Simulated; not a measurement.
## Run report: SrO, geometry relaxation (part 1 of 2)

System: SrO (Pm-3m, 2 atoms in the cell).
Method: DFT, LDA, plane waves, PAW, no spin polarisation.

The structure was built on a prototype by a generator. The geometry comes from this level: PBE. Figures and captions count atoms from 1; the log counts them from 0 in places.

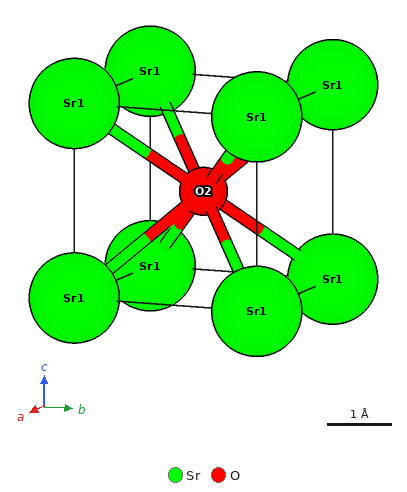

Figure 1. The starting structure (ball-and-stick view of the cell of the calculation, seen slightly off an axis; atoms are numbered from 1 in the order of the input). Near neighbours in the crystal (not all of them lie inside the picture): Sr has 8 O at 2.71 Å; O has 8 Sr at 2.71 Å.

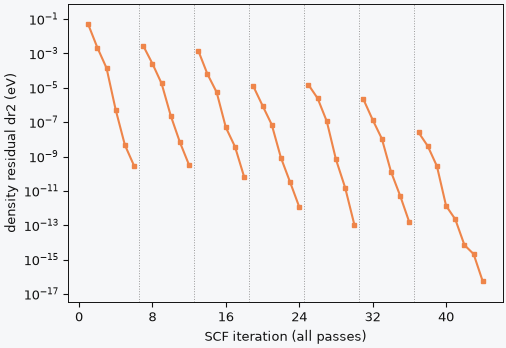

Figure 2. Convergence of the self-consistent field: density residual dr2 against the SCF iteration. The dotted lines part the SCF passes of the relaxation: geometry steps, rejected trials and re-solves on a re-selected basis. The 7 passes take 6 to 8 iterations each, 44 in all.

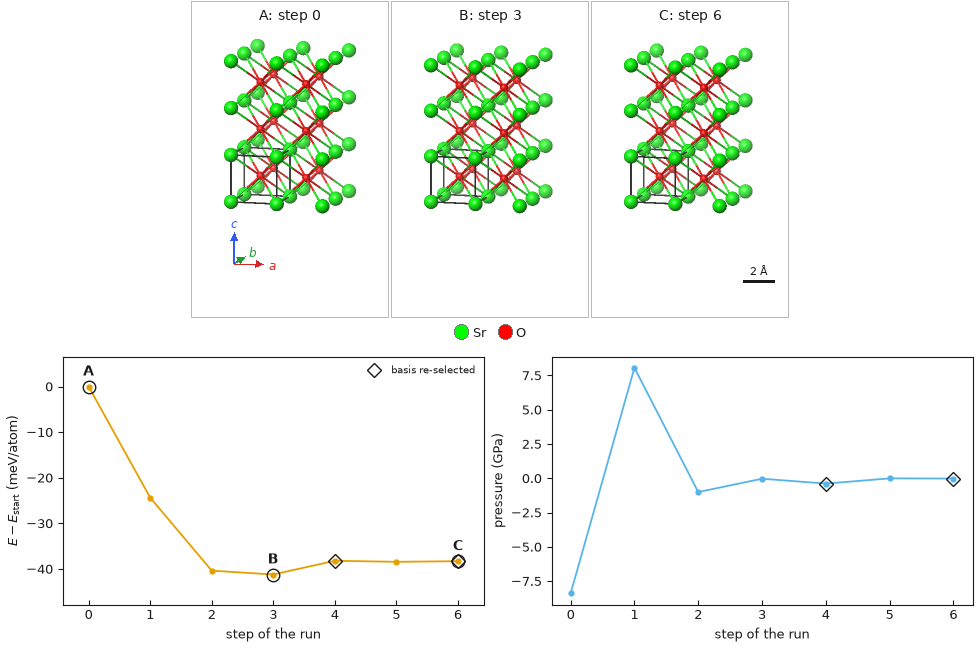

Figure 3. Frames of the relaxation (ball-and-stick view of the cell of the calculation, repeated 2 × 2 × 3, seen slightly off an axis) above the curves, on which the letters mark them (the first geometry is step 0 here and step 1 in the log).

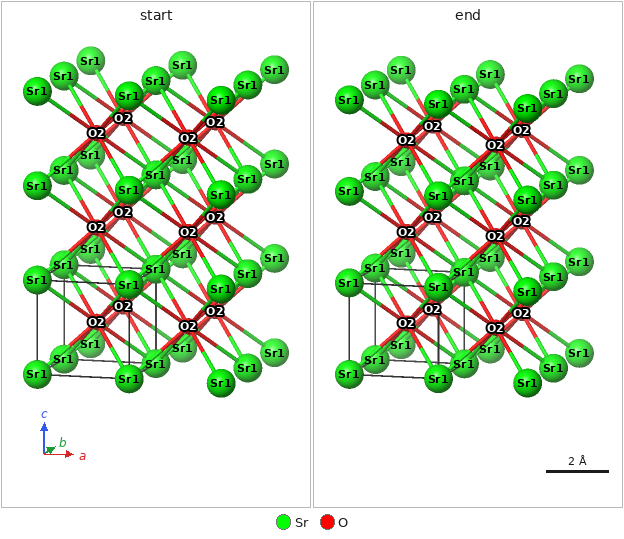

Figure 4. Before (left) and after (right) the relaxation, at one scale (ball-and-stick view of the cell of the calculation, repeated 2 × 2 × 3, seen slightly off an axis). The energy falls by 38.4 meV per atom in 4 geometry steps. All forces vanish by symmetry, so only the cell relaxes. Pressure: −8.38 GPa at the start and −0.02 GPa at the end. The atoms keep their places relative to the cell (all moves are under 0.005 Å). The volume changes by −8.7 %, with a = b = c 3.134 → 3.040 Å (−3.0 %). Among the contacts that change: Sr1–O2 2.714 → 2.632 Å. The space group stays Pm-3m (No. 221). The energy change given includes the shifts at the re-selections in mid-walk, which come without any move. A last SCF at the same geometry on a re-selected plane-wave basis shifts the energy by +0.1 meV per atom. (Atoms are counted from 1 in the order of the input.)

These pictures come from the run below.

The input
```yaml
crystal:
  lattice:
    - [3.133579078, 0.0, 0.0]
    - [0.0, 3.133579078, 0.0]
    - [0.0, 0.0, 3.133579078]
  atoms:
    - { symbol: Sr, position: [0.0, 0.0, 0.0] }
    - { symbol: O, position: [0.5, 0.5, 0.5] }
kpoints:
  mp_grid: { grid: [8, 8, 8] }
hamiltonian:
  xc: lda
scf:
  occupations: { method: fermi_dirac, width: 0.02 }
relax:
  f_tol: 0.005
  cell: {}
```

Command:
```bash
dft run input.yaml --threads 2 --pin off --max-ram 2211MiB --backend cpu --events-out ev --progress --plain --runs-dir out
```

The program's output
```
Engine: dft, aarch64-unknown-linux-gnu
Pseudopotentials: kind: paw
Pseudopotential: Sr, paw, valence charge 10, recommended cutoff 420 eV (normal), Sr.paw
Pseudopotential: O, paw, valence charge 6, recommended cutoff 420 eV (normal), O.paw
Functional definition: SPW92
  exchange = slater_x
  correlation = pw_c
Crystal: 2 atoms, lattice volume = 30.770 Å³
Basis set: ecut = 420 eV, 619 PW (Γ)
Bands: 12, of which v1, the nominal top of the filled ones, is band 8 counted from 1 (7 counted from 0)
Symmetry: 48 space group operations
Space group: Pm-3m (ITA 221), of the structure as read, at distance tolerance 3.1e-5 Å
k-points: 35 of 512
Non-local potential: Sr, projectors of the file, l = 0: 3, l = 1: 2, l = 2: 2
Non-local potential: O, projectors of the file, l = 0: 2, l = 1: 2, l = 2: 1
PAW form: soft (Blöchl's): semilocal exchange-correlation on the pseudo side does not see the compensation charge
PAW frozen core: Sr, regenerated for the run's functional, and the local potential with it (the file was generated under x = pbe(κ = 0.804, μ = 0.2195149727645171), c = pbe(β = 0.06672455060314922))
PAW frozen core: O, regenerated for the run's functional, and the local potential with it (the file was generated under x = pbe(κ = 0.804, μ = 0.2195149727645171), c = pbe(β = 0.06672455060314922))
PAW one-centre angular grid: Sr, 110 points (default); XC on 64 Gauss nodes
PAW one-centre angular grid: O, 110 points (default); XC on 64 Gauss nodes
Initial density: superposition of atomic densities (neutral atoms: chi_scale 0, normalization atom), corrected by the library's trained network
Initial wavefunctions: pseudopotential atomic-orbital guess
Functional: x = slater, c = lda
SCF iter   1: F=—  HF=-4002.068638 eV  |F-HF|=—  |Δ(HF+E_count)|=         —  Δρ=1.36e-2  dr2=4.96e-2  ethr=1.77e-3  ⟨swp⟩=9.3  Hψ=3276  notcnv=0
preconditioner: auto → none  [insulator: Δε(μ)=2.468 eV  Ē_g=15.977 eV  σ=0.020 eV  W_gap=1.00  n_scr=6 (ndim 8)  ℏωp=25.0 eV  f_vac=0.000  D(μ)=0.00/eV (n_scr^D=0)  ε∞_Penn≈3.5]
SCF iter   2: F=—  HF=-4002.058476 eV  |F-HF|=—  |Δ(HF+E_count)|=   1.02e-2  Δρ=3.31e-3  dr2=2.19e-3  ethr=3.10e-4  ⟨swp⟩=2.3  Hψ=860  notcnv=0
SCF iter   3: F=—  HF=-4002.057970 eV  |F-HF|=—  |Δ(HF+E_count)|=   5.05e-4  Δρ=9.68e-4  dr2=1.41e-4  ethr=1.37e-5  ⟨swp⟩=1.8  Hψ=497  notcnv=0
SCF iter   4: F=—  HF=-4002.057934 eV  |F-HF|=—  |Δ(HF+E_count)|=   3.61e-5  Δρ=6.22e-5  dr2=5.18e-7  ethr=8.83e-7  ⟨swp⟩=2.1  Hψ=567  notcnv=0
SCF iter   5: F=—  HF=-4002.057929 eV  |F-HF|=—  |Δ(HF+E_count)|=   5.30e-6  Δρ=9.09e-6  dr2=4.67e-9  ethr=3.23e-9  ⟨swp⟩=2.1  Hψ=707  notcnv=0
SCF iter   6: F=-4002.057929 eV  HF=-4002.057929 eV  |F-HF|=1.94e-10  |Δ(HF+E_count)|=   1.10e-9  Δρ=1.73e-6  dr2=2.90e-10  ethr=2.92e-11  ⟨swp⟩=2.3  Hψ=1547  notcnv=0
SCF 1 converged in 6 iterations: F = -4002.057929 eV  dr2 = 2.90e-10
  greatest PAW one-centre occupation: 0.986 electrons in one spin orbital (limit 2), on the Sr atom at site 0 (counted from 0), in its partial waves of l = 0
relax step   1: F+E_penalty+E_count = -4002.05792896 eV  Δ(F+E_penalty+E_count) = +0.000e0 eV  max|allowed force component| = 7.626e-30 eV/Å  Δτ_max = 0.0000 Å  P = -8.385 GPa  Ω = 30.770 Å³  (6 SCF iters, dr2 threshold 1.00e-7 eV, accepted)
Crystal: 2 atoms, lattice volume = 26.485 Å³
Basis set: ecut = 420 eV, 485 PW (Γ)
Initial density: handed on by an earlier stage of this run
Initial wavefunctions: those handed on with the density
iter 1 solved again at ethr=1.44e-5 eV; its pass at ethr=3.10e-3 eV (dr2=2.30e-3 eV) is discarded
SCF iter   1: F=—  HF=-4002.106993 eV  |F-HF|=—  |Δ(HF+E_count)|=         —  Δρ=5.29e-3  dr2=2.78e-3  ethr=1.44e-5  ⟨swp⟩=2.3  Hψ=3916  notcnv=0
preconditioner: auto → none  [insulator: Δε(μ)=2.594 eV  Ē_g=16.812 eV  σ=0.020 eV  W_gap=1.00  n_scr=6 (ndim 8)  ℏωp=27.0 eV  f_vac=0.000  D(μ)=0.00/eV (n_scr^D=0)  ε∞_Penn≈3.6]
SCF iter   2: F=—  HF=-4002.106563 eV  |F-HF|=—  |Δ(HF+E_count)|=   4.30e-4  Δρ=1.78e-3  dr2=2.55e-4  ethr=1.44e-5  ⟨swp⟩=2.0  Hψ=657  notcnv=0
SCF iter   3: F=—  HF=-4002.106625 eV  |F-HF|=—  |Δ(HF+E_count)|=   6.20e-5  Δρ=4.01e-4  dr2=1.78e-5  ethr=1.59e-6  ⟨swp⟩=2.0  Hψ=647  notcnv=0
SCF iter   4: F=—  HF=-4002.106631 eV  |F-HF|=—  |Δ(HF+E_count)|=   6.02e-6  Δρ=4.02e-5  dr2=2.34e-7  ethr=1.11e-7  ⟨swp⟩=2.1  Hψ=575  notcnv=0
iter 5 did not close the SCF: its close was put off for the readings that it lacked (scf_convergence_deferred on its scf_iter line)
SCF iter   5: F=-4002.106631 eV  HF=-4002.106631 eV  |F-HF|=4.50e-9  |Δ(HF+E_count)|=   5.64e-8  Δρ=5.98e-6  dr2=6.67e-9  ethr=1.46e-9  ⟨swp⟩=2.5  Hψ=645  notcnv=0
SCF iter   6: F=-4002.106631 eV  HF=-4002.106631 eV  |F-HF|=2.00e-10  |Δ(HF+E_count)|=   2.07e-9  Δρ=1.45e-6  dr2=3.14e-10  ethr=4.17e-11  ⟨swp⟩=2.5  Hψ=1475  notcnv=0
SCF 2 converged in 6 iterations: F = -4002.106631 eV  dr2 = 3.14e-10
  greatest PAW one-centre occupation: 0.987 electrons in one spin orbital (limit 2), on the Sr atom at site 0 (counted from 0), in its partial waves of l = 0
relax step   2: F+E_penalty+E_count = -4002.10663062 eV  Δ(F+E_penalty+E_count) = -4.870e-2 eV  max|allowed force component| = 2.892e-30 eV/Å  Δτ_max = 0.0000 Å  P = +8.059 GPa  Ω = 26.485 Å³  energy of the carried Pulay correction = +1.556e-2 eV  (6 SCF iters, dr2 threshold 2.00e-7 eV, accepted)
Crystal: 2 atoms, lattice volume = 28.425 Å³
Basis set: ecut = 420 eV, 587 PW (Γ)
iter 1 solved again at ethr=8.20e-6 eV; its pass at ethr=3.10e-3 eV (dr2=1.31e-3 eV) is discarded
SCF iter   1: F=—  HF=-4002.138930 eV  |F-HF|=—  |Δ(HF+E_count)|=         —  Δρ=3.15e-3  dr2=1.44e-3  ethr=8.20e-6  ⟨swp⟩=2.4  Hψ=3602  notcnv=0
preconditioner: auto → none  [insulator: Δε(μ)=2.631 eV  Ē_g=16.435 eV  σ=0.020 eV  W_gap=1.00  n_scr=6 (ndim 8)  ℏωp=26.1 eV  f_vac=0.000  D(μ)=0.00/eV (n_scr^D=0)  ε∞_Penn≈3.5]
SCF iter   2: F=—  HF=-4002.138641 eV  |F-HF|=—  |Δ(HF+E_count)|=   2.88e-4  Δρ=7.90e-4  dr2=6.21e-5  ethr=8.20e-6  ⟨swp⟩=2.1  Hψ=646  notcnv=0
SCF iter   3: F=—  HF=-4002.138657 eV  |F-HF|=—  |Δ(HF+E_count)|=   1.58e-5  Δρ=2.25e-4  dr2=5.51e-6  ethr=3.88e-7  ⟨swp⟩=2.0  Hψ=657  notcnv=0
iter 4 did not close the SCF: its close was put off for the readings that it lacked (scf_convergence_deferred on its scf_iter line)
SCF iter   4: F=-4002.138660 eV  HF=-4002.138660 eV  |F-HF|=6.98e-9  |Δ(HF+E_count)|=   3.25e-6  Δρ=1.76e-5  dr2=4.94e-8  ethr=3.44e-8  ⟨swp⟩=2.3  Hψ=598  notcnv=0
iter 5 did not close the SCF: its close was put off for the readings that it lacked (scf_convergence_deferred on its scf_iter line)
SCF iter   5: F=-4002.138660 eV  HF=-4002.138660 eV  |F-HF|=2.21e-9  |Δ(HF+E_count)|=   5.53e-9  Δρ=4.39e-6  dr2=3.70e-9  ethr=3.09e-10  ⟨swp⟩=2.4  Hψ=681  notcnv=0
SCF iter   6: F=-4002.138660 eV  HF=-4002.138660 eV  |F-HF|=3.82e-11  |Δ(HF+E_count)|=   1.16e-9  Δρ=6.70e-7  dr2=6.40e-11  ethr=2.31e-11  ⟨swp⟩=1.9  Hψ=1343  notcnv=0
SCF 3 converged in 6 iterations: F = -4002.138660 eV  dr2 = 6.40e-11
relax step   3: F+E_penalty+E_count = -4002.13866038 eV  Δ(F+E_penalty+E_count) = -3.203e-2 eV  max|allowed force component| = 6.311e-30 eV/Å  Δτ_max = 0.0000 Å  P = -1.003 GPa  Ω = 28.425 Å³  energy of the carried Pulay correction = +8.238e-3 eV  (6 SCF iters, dr2 threshold 2.00e-7 eV, accepted)
Crystal: 2 atoms, lattice volume = 28.179 Å³
Basis set: ecut = 420 eV, 515 PW (Γ)
iter 1 solved again at ethr=9.27e-8 eV; its pass at ethr=3.10e-3 eV (dr2=1.48e-5 eV) is discarded
SCF iter   1: F=—  HF=-4002.140361 eV  |F-HF|=—  |Δ(HF+E_count)|=         —  Δρ=3.24e-4  dr2=1.21e-5  ethr=9.27e-8  ⟨swp⟩=3.0  Hψ=3482  notcnv=0
preconditioner: auto → none  [insulator: Δε(μ)=2.653 eV  Ē_g=16.484 eV  σ=0.020 eV  W_gap=1.00  n_scr=6 (ndim 8)  ℏωp=26.2 eV  f_vac=0.000  D(μ)=0.00/eV (n_scr^D=0)  ε∞_Penn≈3.5]
SCF iter   2: F=—  HF=-4002.140359 eV  |F-HF|=—  |Δ(HF+E_count)|=   2.05e-6  Δρ=1.00e-4  dr2=9.15e-7  ethr=7.59e-8  ⟨swp⟩=2.3  Hψ=551  notcnv=0
iter 3 did not close the SCF: its close was put off for the readings that it lacked (scf_convergence_deferred on its scf_iter line)
SCF iter   3: F=-4002.140360 eV  HF=-4002.140360 eV  |F-HF|=4.73e-9  |Δ(HF+E_count)|=   2.12e-7  Δρ=2.52e-5  dr2=7.21e-8  ethr=5.72e-9  ⟨swp⟩=2.0  Hψ=653  notcnv=0
iter 4 did not close the SCF: its close was put off for the readings that it lacked (scf_convergence_deferred on its scf_iter line)
SCF iter   4: F=-4002.140360 eV  HF=-4002.140360 eV  |F-HF|=4.00e-11  |Δ(HF+E_count)|=   2.94e-8  Δρ=2.34e-6  dr2=8.59e-10  ethr=4.50e-10  ⟨swp⟩=2.1  Hψ=581  notcnv=0
iter 5 did not close the SCF: its close was put off for the readings that it lacked (scf_convergence_deferred on its scf_iter line)
SCF iter   5: F=-4002.140360 eV  HF=-4002.140360 eV  |F-HF|=2.14e-11  |Δ(HF+E_count)|=  2.16e-10  Δρ=4.16e-7  dr2=3.26e-11  ethr=5.37e-12  ⟨swp⟩=2.6  Hψ=646  notcnv=0
SCF iter   6: F=-4002.140360 eV  HF=-4002.140360 eV  |F-HF|=1.36e-12  |Δ(HF+E_count)|=  1.09e-11  Δρ=9.12e-8  dr2=1.16e-12  ethr=1.00e-12  ⟨swp⟩=1.0  Hψ=980  notcnv=0
SCF 4 converged in 6 iterations: F = -4002.140360 eV  dr2 = 1.16e-12
```

Time and hardware: the LDA relaxation behind this (2 atoms in its input) took 2.9 s of wall time on 2 threads of Arm Neoverse V2, with a peak memory of 0.27 GiB. The host was shared with other jobs. The program was a development build.
